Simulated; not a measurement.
System: NiAs-type GaN, space group P6_3/mmc (No. 194), 4 atoms in the cell, relaxed with r2SCAN; a = 2.967 Å, c = 5.033 Å (hexagonal axes). Starting point: PBE, built-in PAW set, no spin polarisation, no spin-orbit coupling, 6×6×4 k mesh, 420 eV cutoff, fixed occupations. Many-body step: G0W0 with empty bands 114, screening cutoff 120 eV and frequency treatment contour deformation.

In PBE the smallest gap over these k points is 1.33 eV, with direct gaps of 1.77 eV at Γ, 3.57 eV at (0.00, 0.17, 0.00) and 4.71 eV at K.

What does G0W0 give?

Answer. Over the k points that were corrected, the smallest gap goes from 1.33 eV in PBE ((0.00, 0.17, 0.00) to K) to 2.11 eV in G0W0 ((0.00, 0.17, 0.00) to K), a change of +0.78 eV (+59 %). Counted from the valence top, the lowest empty level moves by +0.91 eV at Γ, +0.98 eV at (0.00, 0.17, 0.00) and +0.78 eV at K; over the 16 points that were corrected the shifts run from +0.76 to +1.08 eV: a spread of 0.32 eV on a mean of 0.93 eV, so one scissor shift describes this level only roughly. The top filled level also moves against the valence top, by −0.29 eV at K. Down to 3.4 eV under the top, the filled levels drop by about 0.08 eV more for each eV of depth, so the valence band is stretched by about 8 %.

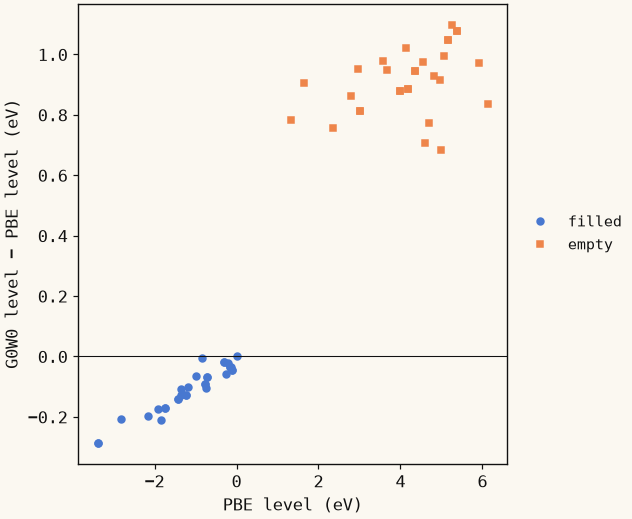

Change of each level from PBE to G0W0 against its PBE energy, both sets counted from their own valence top.

| k point | PBE direct gap (eV) | G0W0 direct gap (eV) |
| --- | --- | --- |
| Γ | 1.77 | 2.72 |
| (0.00, 0.17, 0.00) | 3.57 | 4.55 |
| K | 4.71 | 5.78 |

The filled d shell of Ga makes such GW gaps lie low. The k mesh is thin for GW. The usual form of GaN is wurtzite. Bands, cutoffs and mesh are finite, so these values aren't at the basis limit.

The run behind this (4 atoms in its input) took 22 s (wall time) on 2 threads (processor not recorded). The program was a development build.
